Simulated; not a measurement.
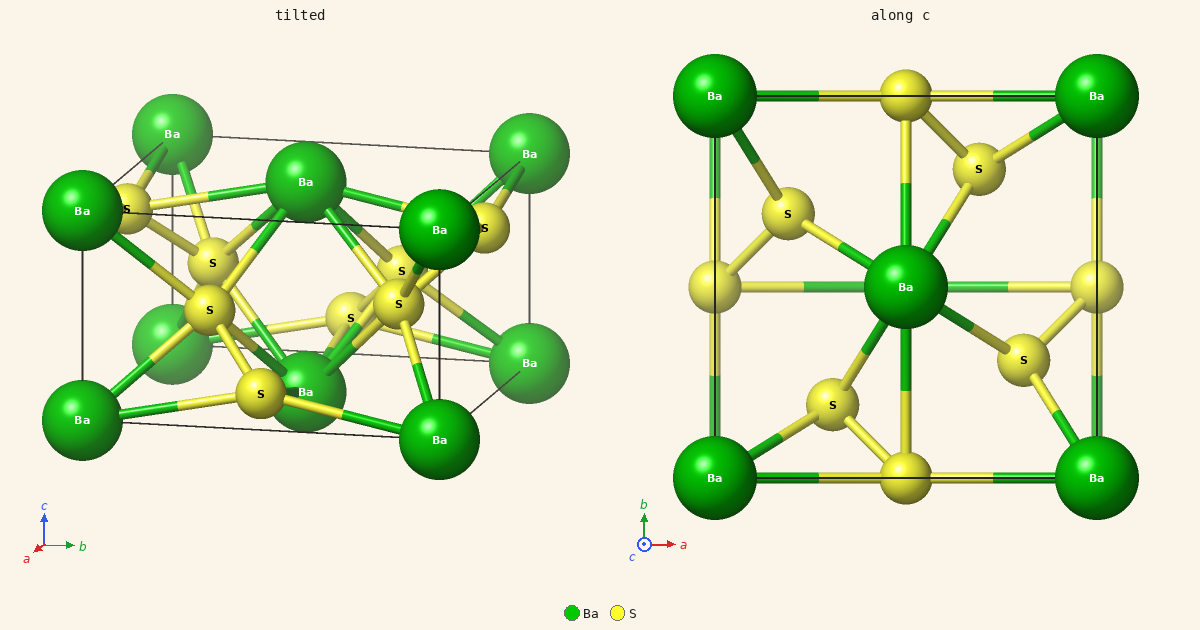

Figure: ball-and-stick view slightly off an axis and along the c axis. One conventional unit cell is framed, with atoms on its boundary repeated. Cell: a = 7.08 Å, b = 7.08 Å, c = 4.13 Å, α = 90.00°, β = 90.00°, γ = 90.00°.

Where the cell comes from: a generated cell, made by putting these elements into a known structure type (the compound may or may not exist in this form). No relaxation was applied. It went into a calculation with the program.

### Give a description of the structure.

Its composition is BaS3. The structure has P-42_1m (No. 113) symmetry and a primitive tetragonal lattice. Counting shared atoms by their share gives 2 Ba, 6 S, or 8 atoms. Ba is surrounded by twelve S at about 3.3 to 3.6 Å. S takes two kinds of site: 4e with four Ba and one S (about 3.3 Å to Ba, 2.3 Å to S); 2c with four Ba and two S (about 3.6 Å to Ba, 2.3 Å to S). With all bonds counted the structure is a three-dimensional framework. Leaving out the bonds to Ba, what remains is separate S3 groups.

The numbers come from DFT, PAW plane waves, r2SCAN, using a kinetic-energy cutoff of 500 eV, k-mesh 4×4×6, Methfessel-Paxton smearing of 0.076 eV, no spin polarisation.

### What is the band gap, if any?

A semiconductor at this level, with a gap of 1.44 eV on the k-mesh.

### What are the atomic charges by Bader's partition?

Ba +1.51 e; S -0.66 to -0.19 e.

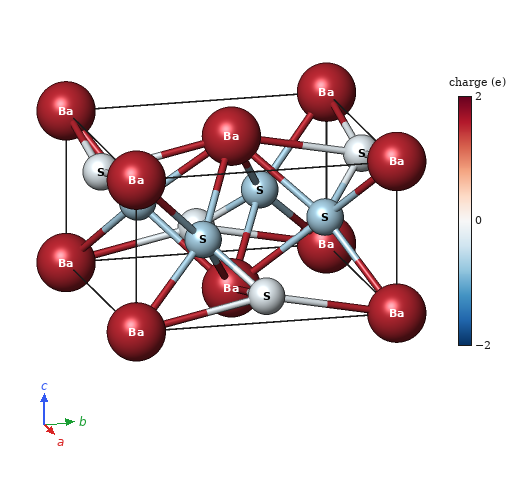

The atoms coloured by those charges. The run's cell of 8 atoms is drawn.

### Is the structure relaxed at this level of theory?

No. The largest force is 2.12 eV/Å, on S. The pressure is -4.8 GPa, so the cell would contract.

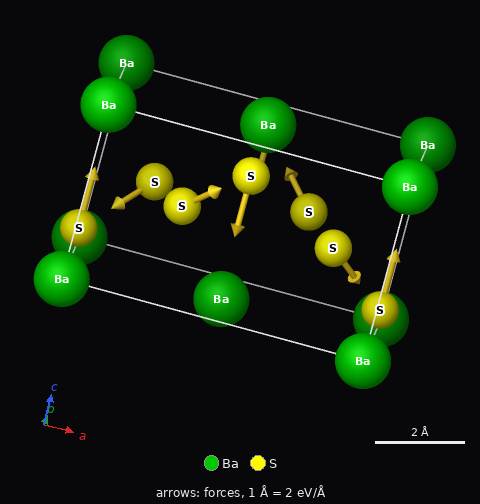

The forces as arrows. The run's cell of 8 atoms is drawn.

The run behind this (8 atoms in its input) took 2 min (wall time) on one thread (processor not recorded). The program was a development build.
